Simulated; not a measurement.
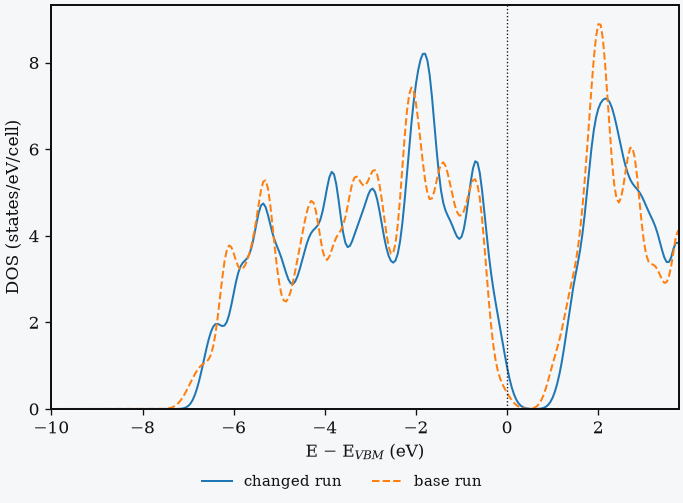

Densities of states of two runs on Te₂W, space group P6_3/mmc (No. 194), 6 atoms in the cell, each from its own valence-band top, built from the levels of each run's k mesh with Gaussians 0.4 eV wide, which blur the band edges.

Input of the base run:

```
crystal:
  lattice:
    - [3.477045, 0.0, 0.0]
    - [-1.738522, 3.011214, 0.0]
    - [0.0, 0.0, 13.730195]
  atoms:
    - { symbol: W, position: [0.33333, 0.66667, 0.25] }
    - { symbol: W, position: [0.66666, 0.33333, 0.75] }
    - { symbol: Te, position: [0.33333, 0.66667, 0.6211] }
    - { symbol: Te, position: [0.66666, 0.33333, 0.1211] }
    - { symbol: Te, position: [0.33333, 0.66667, 0.8789] }
    - { symbol: Te, position: [0.66667, 0.33334, 0.3789] }
  symmetry: { tolerance: 0.0003 }
kpoints:
  mp_grid: { grid: [6, 6, 2], shift: [0, 0, 0] }
magnetization:
  spin_polarized: false
scf:
  occupations: { method: cold, width: 0.0979 }
hamiltonian:
  pseudopotentials: { kind: paw }
  xc: r2scan
basis:
  ecutwfc: 500
output:
  forces: true
  stress: true
  eigenvalues: true
```

Launched with:
```bash
dft run input.yaml --threads 1 --pin off --max-ram 2560MiB --backend cpu --events-out ev --progress --plain --runs-dir out
```

The second run changes basis.xc_grid from the default to 2 and kpoints.mp_grid.shift from [0, 0, 0] to [0.5, 0.5, 0.5].

> What do the changes do to the electronic structure?

The base run has a gap of 1.02 eV on its mesh; the changed run has a gap of 1.22 eV on its mesh. The shifted mesh leaves out Γ and other symmetric points, so it misses a band edge and overstates the gap. The free energy falls by 1.2 meV an atom.

On the base run: The structure was built from a prototype or by substitution, so it need not be a known phase. The atoms aren't at rest in this cell (largest force 0.8 eV/Å), so the relaxed material can differ. Spin-orbit coupling is left out, which matters for W and Te.

Time and hardware: of two timed runs behind this (inputs of 6 atoms), the shorter took 8.7 s of wall time and the longer 11 s, on one thread (processor not recorded). The program was a development build.
